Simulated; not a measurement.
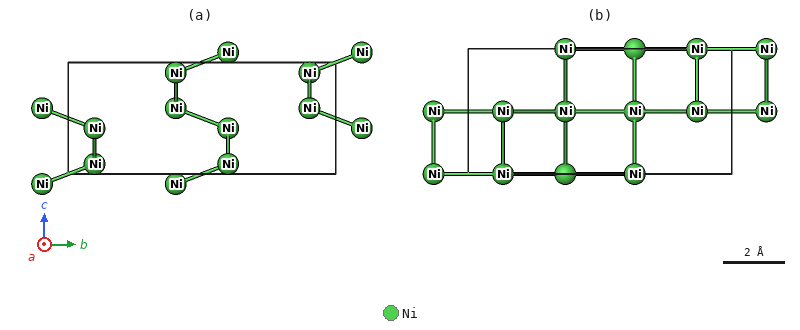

The structure of a crystal of Ni (built on the black phosphorus_64 type) (coarse preliminary run) before (left) and after (right) a relaxation, at one scale.

The picture is a ball-and-stick view of the conventional cell (2 times the calculation's cell), seen along the a axis. Lengths and directions refer to the drawn axes.

Case: black phosphorus type (Cmce, No. 64).

The calculation used an electronic-structure code, DFT PBEsol, scalar-relativistic, plane waves, PAW.

The input:
```yaml
crystal:
  lattice:
    - [1.3821097241, -4.3843359827, 0.0]
    - [1.3821097241, 4.3843359827, 0.0]
    - [0.0, 0.0, 3.657788877]
  atoms:
    - { symbol: Ni, position: [0.098, 0.902, 0.91], spin: 0.75 }
    - { symbol: Ni, position: [0.598, 0.402, 0.59], spin: 0.75 }
    - { symbol: Ni, position: [0.902, 0.098, 0.09], spin: 0.75 }
    - { symbol: Ni, position: [0.402, 0.598, 0.41], spin: 0.75 }
basis:
  ecutwfc: 420
kpoints:
  mp_grid: { grid: [6, 6, 6] }
hamiltonian:
  xc: pbesol
scf:
  occupations: { method: gaussian, width: 0.1 }
  lower_state_search: "off"
output:
  forces: true
  stress: true
  eigenvalues: true
  populations: true
magnetization:
  spin_polarized: true
relax:
  adjacent_minimum: "off"
  f_tol: 0.04
  max_steps: 70
  cell: { stress_tol: 0.4 }
```

Describe what moved and what it gained.

Over 7 accepted moves (9 points after the start) the energy falls by 2709 meV per atom. The largest force component goes from 9.7 to 0.018 eV/Å. Pressure: 108.75 GPa at the start and 0.11 GPa at the end. The SCF was repeated twice at an unchanged geometry on a basis and grid sized afresh for the cell, which shifted the energy by 2.5 meV per atom at most. The largest moves relative to the cell, 0.47 Å, are those of Ni1, Ni2, Ni3 and Ni4. Ni1 goes along [0 −1 3]. The volume changes by −2.7 %, with a 2.764 → 2.432 Å (−12.0 %), b 8.769 → 8.639 Å (−1.5 %), c 3.658 → 4.104 Å (+12.2 %). Some distances before and after: Ni1–Ni3 3.074 → 2.377 Å, Ni1–Ni2 1.811 → 2.385 Å, Ni1–Ni2 (another image) 2.846 → 2.385 Å, Ni1–Ni3 (another image) 1.840 → 2.277 Å. New near contacts form: Ni1–Ni3 (3.07 → 2.38 Å), Ni2–Ni4 (3.07 → 2.38 Å). Bond angles that change, for instance: Ni2–Ni1–Ni2 99.5° → 61.3°, Ni2–Ni1–Ni3 103.4° → 90.0°. The space group (tolerance 0.01 Å) goes from Cmce (No. 64) to Fmmm (No. 69). The program noted that the starting moments weren't kept. The run may lie on a higher electronic state than the lowest, so the end point isn't shown to be the ground-state structure. The run took about 70 core-seconds on a shared host.
